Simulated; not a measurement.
## Run report: La5O, geometry relaxation (part 1 of 2)

The run: geometry relaxation of La5O (F-43m, 6 atoms in the cell). Method and program: DFT PBE, scalar-relativistic, plane waves, PAW, no spin polarisation.

The structure was made by a generator, so it may or may not be a known phase.

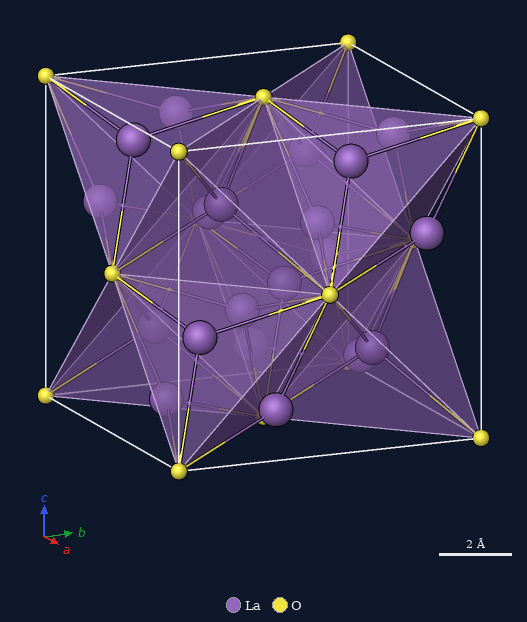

Figure 1. The starting structure (polyhedral view of the cell 4 times as large as that of the calculation, set on its symmetry axes, seen slightly off an axis; polyhedra are completed across the faces of the cell). An atom can appear more than once, as a periodic image.

### Results in brief

```csv
quantity,value
outcome,converged
space group (tolerance 0.01 Å),F-43m (216)
electrons treated,61
free energy,−31812.4827 eV
Fermi energy,10.209 eV
gap on the k-point mesh,none (metallic)
pressure,−0.01 GPa
final volume,197.02 Å³
largest force (length of the vector) at the end,0.010 eV/Å
final cell,"a = 6.531 Å, b = 6.531 Å, c = 6.531 Å, α = 60.00°, β = 60.00°, γ = 60.00°"
hardware,"1 thread of Intel Xeon @ 2.50GHz (Skylake/Cascade Lake), 189 GiB of memory available, shared host"
wall time,3.2 min
peak memory,0.53 GiB
```

The cell holds an odd number of electrons but the run has no spin polarisation.

### The input
```yaml
crystal:
  lattice:
    - [0.0, 4.6399633209, 4.6399633209]
    - [4.6399633209, 0.0, 4.6399633209]
    - [4.6399633209, 4.6399633209, 0.0]
  atoms:
    - { symbol: La, position: [0.3758888324, 0.3758888324, 0.8723335028] }
    - { symbol: La, position: [0.3758888324, 0.8723335028, 0.3758888324] }
    - { symbol: La, position: [0.8723335028, 0.3758888324, 0.3758888324] }
    - { symbol: La, position: [0.3758888324, 0.3758888324, 0.3758888324] }
    - { symbol: La, position: [0.75, 0.75, 0.75] }
    - { symbol: O, position: [0.0, 0.0, 0.0] }
basis:
  ecutwfc: 420
kpoints:
  mp_grid: { grid: [8, 8, 8] }
hamiltonian:
  xc: pbe
scf:
  occupations: { method: gaussian, width: 0.1 }
output:
  forces: true
  stress: true
  eigenvalues: true
  write_density: true
  write_potential: true
  elf: true
  volumetric_format: npy
relax:
  adjacent_minimum: "off"
  f_tol: 0.01
  max_steps: 80
  cell: { stress_tol: 0.05 }
```

Command:
```bash
dft run input.yaml --threads 1 --pin off --max-ram 2560MiB --backend cpu --events-out ev --progress --plain --runs-dir out
```

### Output
```
Engine: dft, x86_64-unknown-linux-gnu
Pseudopotentials: kind: paw
Pseudopotential: La, paw, valence charge 11, recommended cutoff 420 eV (normal), La.paw
Pseudopotential: O, paw, valence charge 6, recommended cutoff 420 eV (normal), O.paw
Functional definition: PBE
  parameter kappa = 0.804
  parameter beta = 0.06672455060314922
  exchange = pbe_x(kappa = kappa, mu = beta*pi^2/3)
  correlation = pbe_c(beta = beta)
Crystal: 6 atoms, lattice volume = 199.790 Å³
Basis set: ecut = 420 eV, 3839 PW (Γ), exchange–correlation on 90×90×90 points (8 copies of the dense FFT grid, shifted against one another)
Bands: 37, of which v1, the nominal top of the filled ones, is band 31 counted from 1 (30 counted from 0)
Symmetry: 24 space group operations
Space group: F-43m (ITA 216), of the structure as read, at distance tolerance 5.8e-5 Å
k-points: 29 of 512 (time reversal used)
Non-local potential: La, projectors of the file, l = 0: 3, l = 1: 2, l = 2: 2, l = 3: 3
Non-local potential: O, projectors of the file, l = 0: 2, l = 1: 2, l = 2: 1
PAW form: soft (Blöchl's): semilocal exchange-correlation on the pseudo side does not see the compensation charge
PAW one-centre angular grid: La, 590 points (default); XC on 64 Gauss nodes
PAW one-centre angular grid: O, 110 points (default); XC on 64 Gauss nodes
Initial density: superposition of atomic densities (neutral atoms: chi_scale 0, normalization atom), corrected by the library's trained network
Initial wavefunctions: pseudopotential atomic-orbital guess
Functional: x = pbe(κ = 0.804, μ = 0.2195149727645171), c = pbe(β = 0.06672455060314922)
SCF iter   1: F=—  HF=-31812.530203 eV  |F-HF|=—  |Δ(HF+E_count)|=         —  Δρ=1.34e-2  dr2=6.16e-1  ethr=1.77e-3  ⟨swp⟩=4.8  Hψ=5025  notcnv=0
preconditioner: auto → Kerker (q_TF=auto, 2.239 Å⁻¹)  [metal: Δε(μ)=0.015 eV  Ē_g=11.323 eV  σ=0.100 eV  W_gap=0.09  n_scr=26 (ndim 8)  ℏωp=18.8 eV  f_vac=0.000  D(μ)=11.09/eV (n_scr^D=112)]
SCF iter   2: F=—  HF=-31812.475559 eV  |F-HF|=—  |Δ(HF+E_count)|=   5.46e-2  Δρ=3.62e-3  dr2=4.28e-2  ethr=1.01e-3  ⟨swp⟩=3.1  Hψ=1751  notcnv=0  defer=10
SCF iter   3: F=—  HF=-31812.473776 eV  |F-HF|=—  |Δ(HF+E_count)|=   1.78e-3  Δρ=1.98e-3  dr2=8.44e-3  ethr=7.02e-5  ⟨swp⟩=2.3  Hψ=1614  notcnv=0  defer=10
SCF iter   4: F=—  HF=-31812.473719 eV  |F-HF|=—  |Δ(HF+E_count)|=   5.78e-5  Δρ=6.30e-4  dr2=1.38e-3  ethr=1.38e-5  ⟨swp⟩=2.0  Hψ=1744  notcnv=0  defer=10
SCF iter   5: F=—  HF=-31812.473739 eV  |F-HF|=—  |Δ(HF+E_count)|=   2.01e-5  Δρ=1.19e-4  dr2=4.29e-5  ethr=2.26e-6  ⟨swp⟩=2.0  Hψ=1619  notcnv=0  defer=10
SCF iter   6: F=—  HF=-31812.473862 eV  |F-HF|=—  |Δ(HF+E_count)|=   1.24e-4  Δρ=4.30e-5  dr2=4.84e-6  ethr=7.04e-8  ⟨swp⟩=2.1  Hψ=1548  notcnv=0  defer=10
SCF iter   7: F=—  HF=-31812.473864 eV  |F-HF|=—  |Δ(HF+E_count)|=   1.43e-6  Δρ=9.74e-6  dr2=3.12e-7  ethr=7.93e-9  ⟨swp⟩=2.0  Hψ=1441  notcnv=0  defer=10
SCF iter   8: F=-31812.473864 eV  HF=-31812.473864 eV  |F-HF|=2.07e-8  |Δ(HF+E_count)|=   5.92e-8  Δρ=3.78e-6  dr2=4.41e-8  ethr=1.64e-10  ⟨swp⟩=17.7  Hψ=9843  notcnv=0
SCF 1 converged in 8 iterations: F = -31812.473864 eV  dr2 = 4.41e-8
  greatest PAW one-centre occupation: 0.974 electrons in one spin orbital (limit 2), on the La atom at site 4 (counted from 0), in its partial waves of l = 0
relax step   1: F+E_penalty+E_count = -31812.47386397 eV  Δ(F+E_penalty+E_count) = +0.000e0 eV  max|allowed force component| = 6.304e-2 eV/Å  Δτ_max = 0.0000 Å  P = -0.316 GPa  Ω = 199.790 Å³  (8 SCF iters, dr2 threshold 1.00e-7 eV, accepted)
Crystal: 6 atoms, lattice volume = 197.823 Å³
Initial density: handed on by an earlier stage of this run
Initial wavefunctions: those handed on with the density
iter 1 solved again at ethr=2.26e-4 eV; its pass at ethr=3.10e-3 eV (dr2=1.38e-1 eV) is discarded
SCF iter   1: F=—  HF=-31812.500321 eV  |F-HF|=—  |Δ(HF+E_count)|=         —  Δρ=5.06e-3  dr2=1.43e-1  ethr=2.26e-4  ⟨swp⟩=1.1  Hψ=5122  notcnv=0
preconditioner: auto → Kerker (q_TF=auto, 2.243 Å⁻¹)  [metal: Δε(μ)=0.018 eV  Ē_g=11.250 eV  σ=0.100 eV  W_gap=0.10  n_scr=26 (ndim 8)  ℏωp=18.9 eV  f_vac=0.000  D(μ)=12.27/eV (n_scr^D=136)]
SCF iter   2: F=—  HF=-31812.485131 eV  |F-HF|=—  |Δ(HF+E_count)|=   1.52e-2  Δρ=1.86e-3  dr2=2.83e-2  ethr=2.26e-4  ⟨swp⟩=1.0  Hψ=1073  notcnv=0
SCF iter   3: F=—  HF=-31812.481823 eV  |F-HF|=—  |Δ(HF+E_count)|=   3.31e-3  Δρ=3.48e-4  dr2=5.35e-4  ethr=4.63e-5  ⟨swp⟩=2.0  Hψ=1303  notcnv=0
SCF iter   4: F=—  HF=-31812.481785 eV  |F-HF|=—  |Δ(HF+E_count)|=   3.78e-5  Δρ=1.84e-4  dr2=1.61e-4  ethr=8.77e-7  ⟨swp⟩=2.0  Hψ=1989  notcnv=0
SCF iter   5: F=—  HF=-31812.481867 eV  |F-HF|=—  |Δ(HF+E_count)|=   8.22e-5  Δρ=7.73e-5  dr2=4.97e-5  ethr=2.64e-7  ⟨swp⟩=2.0  Hψ=1314  notcnv=0
SCF iter   6: F=—  HF=-31812.481862 eV  |F-HF|=—  |Δ(HF+E_count)|=   5.26e-6  Δρ=1.69e-5  dr2=1.70e-6  ethr=8.14e-8  ⟨swp⟩=2.0  Hψ=1300  notcnv=0
SCF iter   7: F=-31812.481862 eV  HF=-31812.481862 eV  |F-HF|=1.68e-7  |Δ(HF+E_count)|=   1.99e-7  Δρ=6.69e-6  dr2=2.48e-7  ethr=4.09e-10  ⟨swp⟩=15.4  Hψ=10194  notcnv=0
SCF 2 converged in 7 iterations: F = -31812.481862 eV  dr2 = 2.48e-7
relax step   2: F+E_penalty+E_count = -31812.48186192 eV  Δ(F+E_penalty+E_count) = -7.998e-3 eV  max|allowed force component| = 3.111e-2 eV/Å  Δτ_max = 0.0142 Å  P = -0.096 GPa  Ω = 197.823 Å³  energy of the carried Pulay correction = +7.692e-4 eV  (7 SCF iters, dr2 threshold 2.49e-7 eV, accepted)
Crystal: 6 atoms, lattice volume = 197.023 Å³
iter 1 solved again at ethr=1.12e-4 eV; its pass at ethr=3.10e-3 eV (dr2=6.86e-2 eV) is discarded
SCF iter   1: F=—  HF=-31812.496236 eV  |F-HF|=—  |Δ(HF+E_count)|=         —  Δρ=3.02e-3  dr2=7.32e-2  ethr=1.12e-4  ⟨swp⟩=1.2  Hψ=5031  notcnv=0
preconditioner: auto → Kerker (q_TF=auto, 2.244 Å⁻¹)  [metal: Δε(μ)=0.020 eV  Ē_g=11.259 eV  σ=0.100 eV  W_gap=0.11  n_scr=26 (ndim 8)  ℏωp=18.9 eV  f_vac=0.000  D(μ)=12.11/eV (n_scr^D=136)]
SCF iter   2: F=—  HF=-31812.486038 eV  |F-HF|=—  |Δ(HF+E_count)|=   1.02e-2  Δρ=1.37e-3  dr2=1.73e-2  ethr=1.12e-4  ⟨swp⟩=1.7  Hψ=1096  notcnv=0
SCF iter   3: F=—  HF=-31812.483619 eV  |F-HF|=—  |Δ(HF+E_count)|=   2.42e-3  Δρ=2.59e-4  dr2=2.70e-4  ethr=2.83e-5  ⟨swp⟩=2.2  Hψ=1422  notcnv=0
SCF iter   4: F=—  HF=-31812.483604 eV  |F-HF|=—  |Δ(HF+E_count)|=   1.51e-5  Δρ=1.16e-4  dr2=6.71e-5  ethr=4.42e-7  ⟨swp⟩=2.0  Hψ=1899  notcnv=0
SCF iter   5: F=—  HF=-31812.483620 eV  |F-HF|=—  |Δ(HF+E_count)|=   1.54e-5  Δρ=4.69e-5  dr2=1.95e-5  ethr=1.10e-7  ⟨swp⟩=2.1  Hψ=1483  notcnv=0
SCF iter   6: F=—  HF=-31812.483696 eV  |F-HF|=—  |Δ(HF+E_count)|=   7.61e-5  Δρ=1.82e-5  dr2=1.71e-6  ethr=3.19e-8  ⟨swp⟩=2.6  Hψ=1824  notcnv=0
SCF iter   7: F=—  HF=-31812.483696 eV  |F-HF|=—  |Δ(HF+E_count)|=   1.25e-7  Δρ=6.26e-6  dr2=2.84e-7  ethr=2.80e-9  ⟨swp⟩=2.7  Hψ=1536  notcnv=0
SCF iter   8: F=-31812.483696 eV  HF=-31812.483696 eV  |F-HF|=4.78e-9  |Δ(HF+E_count)|=   3.69e-8  Δρ=1.28e-6  dr2=8.09e-9  ethr=9.92e-11  ⟨swp⟩=13.9  Hψ=9110  notcnv=0
SCF 3 converged in 8 iterations: F = -31812.483696 eV  dr2 = 8.09e-9
relax step   3: F+E_penalty+E_count = -31812.48369572 eV  Δ(F+E_penalty+E_count) = -1.834e-3 eV  max|allowed force component| = 5.964e-3 eV/Å  Δτ_max = 0.0140 Å  P = +0.002 GPa  Ω = 197.023 Å³  energy of the carried Pulay correction = +1.085e-3 eV  (8 SCF iters, dr2 threshold 6.05e-8 eV, accepted)
Initial wavefunctions: pseudopotential atomic-orbital guess (no wavefunctions were taken with the density)
iter 1 solved again at ethr=5.57e-7 eV; its pass at ethr=3.10e-3 eV (dr2=3.39e-4 eV) is discarded
SCF iter   1: F=—  HF=-31812.482564 eV  |F-HF|=—  |Δ(HF+E_count)|=         —  Δρ=3.75e-5  dr2=7.29e-7  ethr=5.57e-7  ⟨swp⟩=6.2  Hψ=8916  notcnv=0
preconditioner: auto → Kerker (q_TF=auto, 2.244 Å⁻¹)  [metal: Δε(μ)=0.007 eV  Ē_g=11.287 eV  σ=0.100 eV  W_gap=0.04  n_scr=26 (ndim 8)  ℏωp=18.9 eV  f_vac=0.000  D(μ)=12.01/eV (n_scr^D=112)]
SCF iter   2: F=—  HF=-31812.482672 eV  |F-HF|=—  |Δ(HF+E_count)|=   1.07e-4  Δρ=1.67e-5  dr2=6.85e-8  ethr=1.20e-9  ⟨swp⟩=3.0  Hψ=2282  notcnv=0
SCF iter   3: F=—  HF=-31812.482672 eV  |F-HF|=—  |Δ(HF+E_count)|=   2.70e-7  Δρ=4.12e-6  dr2=7.01e-9  ethr=1.12e-10  ⟨swp⟩=2.0  Hψ=1473  notcnv=0
SCF iter   4: F=—  HF=-31812.482672 eV  |F-HF|=—  |Δ(HF+E_count)|=   1.95e-8  Δρ=2.90e-7  dr2=4.08e-10  ethr=1.15e-11  ⟨swp⟩=2.0  Hψ=1466  notcnv=0
SCF iter   5: F=—  HF=-31812.482672 eV  |F-HF|=—  |Δ(HF+E_count)|=  7.28e-12  Δρ=1.31e-7  dr2=1.19e-10  ethr=1.00e-12  ⟨swp⟩=1.9  Hψ=1487  notcnv=0
SCF iter   6: F=-31812.482672 eV  HF=-31812.482672 eV  |F-HF|=0.00e0  |Δ(HF+E_count)|=  1.46e-11  Δρ=4.14e-8  dr2=5.26e-12  ethr=1.00e-12  ⟨swp⟩=7.7  Hψ=5757  notcnv=0
SCF 4 converged in 6 iterations: F = -31812.482672 eV  dr2 = 5.26e-12
relax step   4: F+E_penalty+E_count = -31812.48267179 eV  Δ(F+E_penalty+E_count) = +1.024e-3 eV  max|allowed force component| = 5.912e-3 eV/Å  Δτ_max = 0.0000 Å  P = -0.007 GPa  Ω = 197.023 Å³  stress off target by 6.57e-3 GPa  SCF on the basis re-selected at this cell (its energy is not comparable with the rows above)  (6 SCF iters)
```

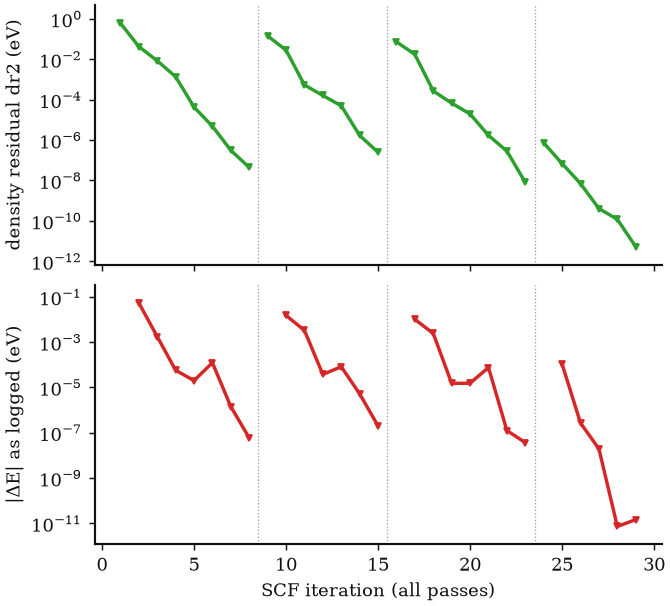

Figure 2. Convergence of the self-consistent field: density residual dr2 and size of the energy change against the SCF iteration. The dotted lines part the SCF passes of the relaxation: geometry steps, rejected trials and re-solves on a re-selected basis. The passes take 8, 7, 8 and 6 iterations.

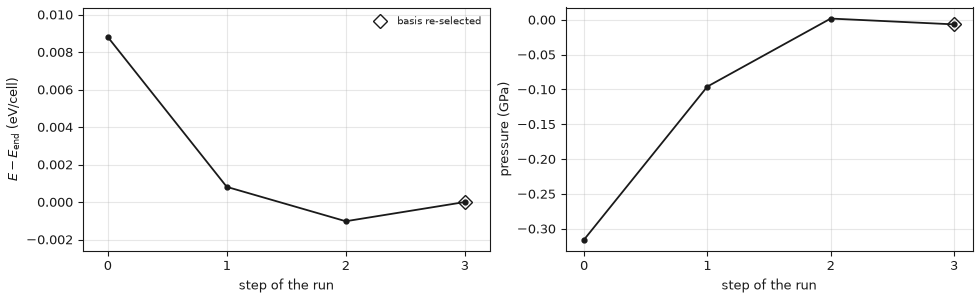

Figure 3. Progress of the relaxation, step by step (the first geometry is step 0 here and step 1 in the log).

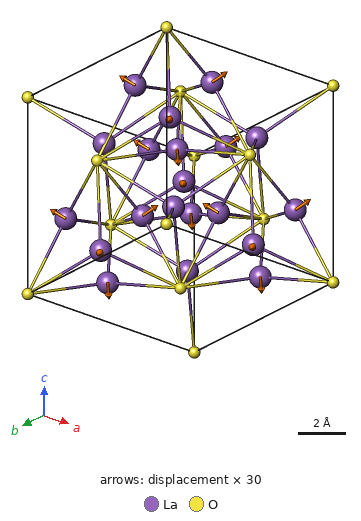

Figure 4. The starting structure with the displacements (without the part carried along by the change of the cell) as orange arrows, magnified 30 times (ball-and-stick view of the cell 4 times as large as that of the calculation, set on its symmetry axes, seen at an oblique angle). The largest moves relative to the cell, 0.028 Å, are those of La1, La2, La3 and La4. O stays in place. Cell: a = b = c 9.280 → 9.237 Å (−0.5 %). Volume −1.4 %. Among the contacts that change: La5–O6 4.018 → 4.000 Å, La1–O6 3.850 → 3.837 Å. The space group stays F-43m (No. 216). Over 2 geometry steps the energy falls by 9.8 meV per cell of the calculation. Largest force component: 0.063 eV/Å at the start, 0.0059 eV/Å at the end. Pressure: −0.32 GPa at the start and −0.01 GPa at the end. A last SCF at the same geometry on a re-selected plane-wave basis shifts the energy by +1.0 meV per cell of the calculation. (Atoms are counted from 1 in the order of the input.)
